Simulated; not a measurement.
System: Ca₁₁NiS₁₂ (defect cell), 24 atoms in the cell.

```yaml
crystal:
  lattice:
    - [0.00000, 5.76918, 5.76918]
    - [5.76918, 0.00000, 5.76918]
    - [8.65376, 8.65376, 0.00000]
  atoms:
    - { symbol: Ni, position: [0.00000, 0.00000, 0.00000] }
    - { symbol: Ca, position: [0.00000, 0.00000, 0.33333] }
    - { symbol: Ca, position: [0.00000, 0.00000, 0.66667] }
    - { symbol: Ca, position: [0.00000, 0.50000, 0.00000] }
    - { symbol: Ca, position: [0.00000, 0.50000, 0.33333] }
    - { symbol: Ca, position: [0.00000, 0.50000, 0.66667] }
    - { symbol: Ca, position: [0.50000, 0.00000, 0.00000] }
    - { symbol: Ca, position: [0.50000, 0.00000, 0.33333] }
    - { symbol: Ca, position: [0.50000, 0.00000, 0.66667] }
    - { symbol: Ca, position: [0.50000, 0.50000, 0.00000] }
    - { symbol: Ca, position: [0.50000, 0.50000, 0.33333] }
    - { symbol: Ca, position: [0.50000, 0.50000, 0.66667] }
    - { symbol: S, position: [0.25000, 0.25000, 0.16667] }
    - { symbol: S, position: [0.25000, 0.25000, 0.50000] }
    - { symbol: S, position: [0.25000, 0.25000, 0.83333] }
    - { symbol: S, position: [0.25000, 0.75000, 0.16667] }
    - { symbol: S, position: [0.25000, 0.75000, 0.50000] }
    - { symbol: S, position: [0.25000, 0.75000, 0.83333] }
    - { symbol: S, position: [0.75000, 0.25000, 0.16667] }
    - { symbol: S, position: [0.75000, 0.25000, 0.50000] }
    - { symbol: S, position: [0.75000, 0.25000, 0.83333] }
    - { symbol: S, position: [0.75000, 0.75000, 0.16667] }
    - { symbol: S, position: [0.75000, 0.75000, 0.50000] }
    - { symbol: S, position: [0.75000, 0.75000, 0.83333] }
```

Level of theory: DFT with PBE, PAW plane waves, Ueff = 6.89 eV on Ni d, spin-polarised, 3×3×2 k mesh, 420 eV cutoff, Gaussian smearing of 0.073 eV.

What will the density of states look like?

There is a gap; over the k points computed it is 1.59 eV. By projected weight, the top eV of the valence band is S 3p almost alone; the bottom eV of the conduction band is Ni 3d (85 %). The gap is of charge-transfer type, from anion p to metal d states. The upper group of valence states starts about 3.4 eV under the valence-band top, with a gap beneath it; it holds about 72 electrons a cell. The two spin channels differ: the cell has a net moment of 2.0 μB, with spin up in the majority.

Gaps of Fe, Co and Ni magnets come out somewhat low on these PAW datasets. The atoms aren't at rest in this cell (largest force 0.6 eV/Å), so the relaxed material can differ.

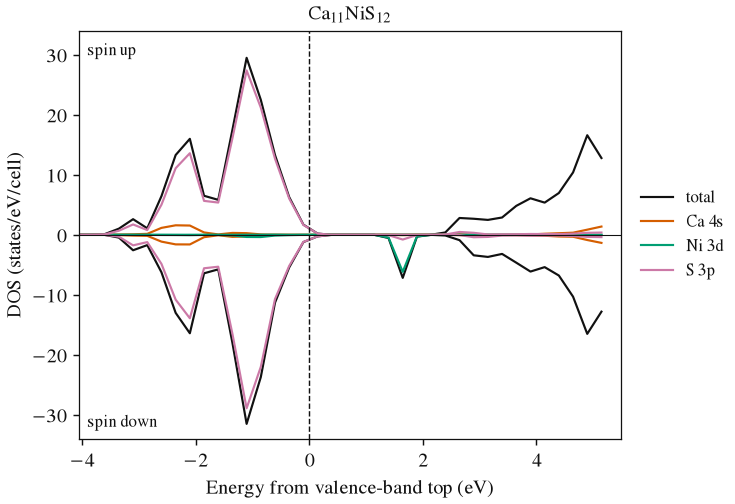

Density of states. Energies are counted from the top of the valence band. The partial curves are projected on Löwdin-orthogonalised atomic shells; they sum to less than the total at higher energies, where shells without a projector contribute. Spin-down states are drawn negative.

The run behind this (24 atoms in its input) needed 2.8 min of wall time on 4 threads (processor not recorded). The program was a development build.
